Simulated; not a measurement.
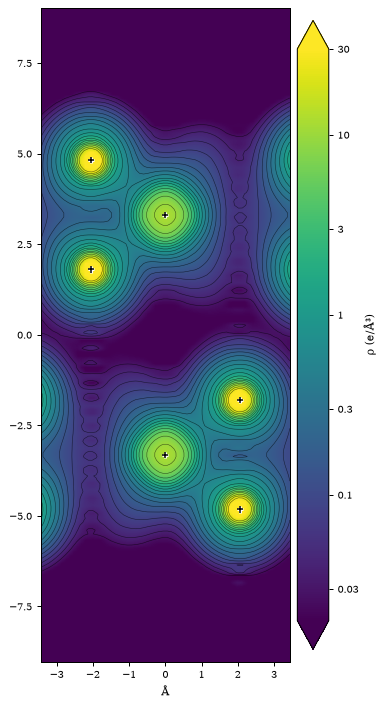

The valence electron density on a plane through atoms (crosses mark nuclei in the plane).

These are results of DFT PBE+D3(BJ), scalar-relativistic, plane waves, PAW, not measurements.

Candidates:
A. HfTe$_{2}$Cl (slab), a = 3.87 Å, b = 3.87 Å, c = 19.21 Å, α = 90.00°, β = 90.00°, γ = 120.00°. A point of a scan over the structure, not its minimum; not relaxed (largest force 0.6 eV/Å); PAW files of the earlier set (soft_1); spin-polarised.
B. PtSe$_{2}$ (slab), a = 3.57 Å, b = 3.57 Å, c = 23.53 Å, α = 90.00°, β = 90.00°, γ = 120.00°. A point of a scan over the structure, not its minimum; not relaxed (largest force 0.3 eV/Å); PAW files of the earlier set (soft_1).

### Which system is this?

Candidate B: PtSe$_{2}$ on the (110) plane of the calculation cell, a cut from vacuum to vacuum, which holds Pt and Se. Pt–Se (2.55 Å): the density is about 0.53 e/Å³ at the midpoint.

Wall time of the runs: PBE+D3(BJ) single point (6 atoms), 12 s on 2 threads of Arm Neoverse V1; PBE+D3(BJ) relaxation (4 atoms), 2.7 min on 2 threads of Arm Neoverse V2. Each time covers all that its run computed. The hosts were shared, so the times are rough. The program was a development build.
